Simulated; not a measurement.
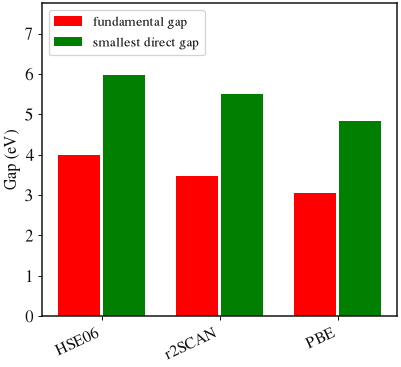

Gaps of BeS, space group R3m (No. 160), 2 atoms in the cell, zincblende type, epitaxial (111) strain +4.0%, at several levels of theory on one cell (plane waves and PAW; edges over the mesh and the special points).

How does the gap depend on the level, and does its kind change?

Answer. In rising order: PBE 3.05 eV, r2SCAN 3.49 eV and HSE06 4.00 eV. It is indirect at every level.

Time and hardware: 3 timed runs behind this took 1.4 to 16 s of wall time each, on 2 threads of AMD EPYC 7R13 (Zen 3), plus one NVIDIA H100 GPU for one of the runs. Shared hosts; development build.
